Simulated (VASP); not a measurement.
## Electronic structure of B9HN9O (slab) in real space

```
CELL_PARAMETERS angstrom
7.53000 0.00000 0.00000
-3.76500 6.52117 0.00000
0.00000 0.00000 11.00000
ATOMIC_POSITIONS crystal
B 0.99305 0.00605 0.08047
B 0.99286 0.33996 0.08015
B 0.99323 0.66923 0.08173
B 0.32700 0.00403 0.08097
B 0.32033 0.33582 0.08723
B 0.32687 0.67246 0.07740
B 0.66090 0.00549 0.07971
B 0.66821 0.32804 0.13133
B 0.66378 0.67925 0.08853
N 0.21604 0.11691 0.08223
N 0.21623 0.44977 0.07722
N 0.21590 0.78269 0.07627
N 0.54680 0.11193 0.08140
N 0.54606 0.45408 0.11796
N 0.54997 0.78334 0.07783
N 0.88296 0.11656 0.08035
N 0.88633 0.45182 0.08611
N 0.88235 0.78324 0.08328
O 0.65035 0.27185 0.25460
H 0.53485 0.45228 0.21342
```

Spin-polarised.

Theory: Kohn-Sham DFT of a periodic cell, LDA, VASP PAW LDA potentials, recommended in VASP 6.6.1.

The density is the valence pseudo-density of a PAW calculation; it isn't the true density close to the nuclei.

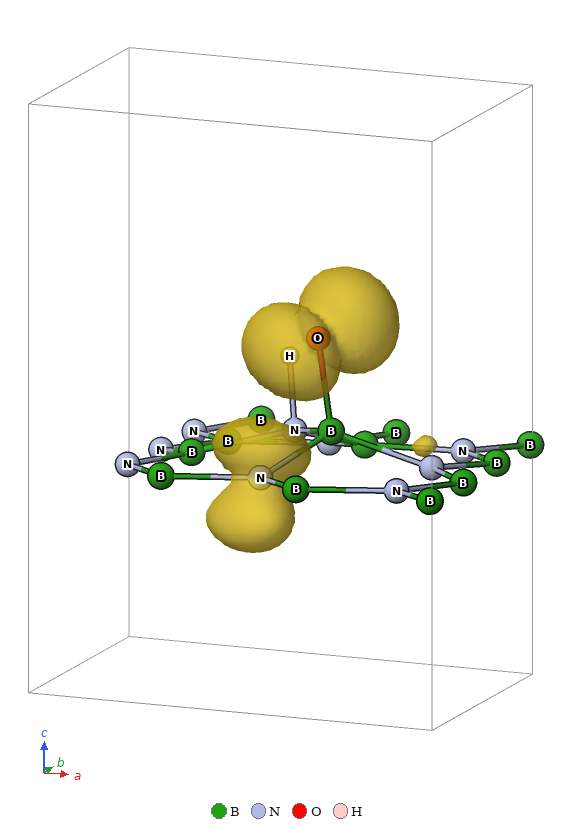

Figure 1. Isosurfaces of the spin density at +0.03 (yellow) and −0.03 e/Å³ (cyan), seen slightly off an axis. Sticks mark near contacts.

Q: Describe the spin distribution.

A: The spin density sits on O: +0.6 μB in one cell of 20 atoms, with smaller moments on N (up to +0.15 μB): with much of the spin spread outside that site. The cell of the calculation (20 atoms) carries 1.0 μB of net spin moment. Only one sign reaches the isovalue.

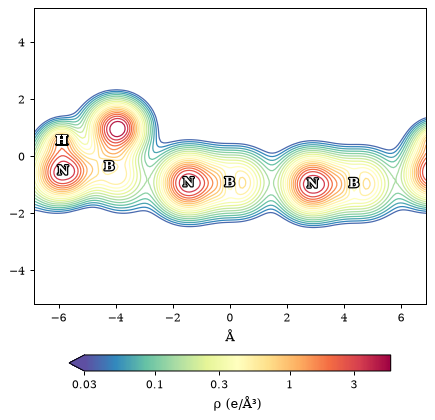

Figure 2. Valence electron density on the (110) plane of the calculation cell, a cut from vacuum to vacuum.

Q: Describe what can be read from this map.

A:
- The plane passes through B, N and H nuclei.
- Atoms just off the plane (O, 0.3 Å away) can leave unmarked features too.
- N–H (1.05 Å): ρ is about 2.6 e/Å³ halfway.
- B–N (1.44 Å): the density is about 1.8 e/Å³ at the midpoint.
- B–N (1.63 Å): the density is about 1.2 e/Å³ at the midpoint.
- The density dies away to nearly zero in the vacuum.

Q: Does the calculation give a band gap?

A: It is gapped, with a Kohn–Sham gap of 0.72 eV on the k-point mesh (the band edges may lie off the mesh, which would make the gap smaller).

The LDA single point behind this (20 atoms in its input) took 8.3 min on one MPI rank of Intel Xeon Platinum 8488C (Sapphire Rapids). The command was `mpirun -np 1 vasp_std > vasp.out`. The host was shared, so the time is rough.
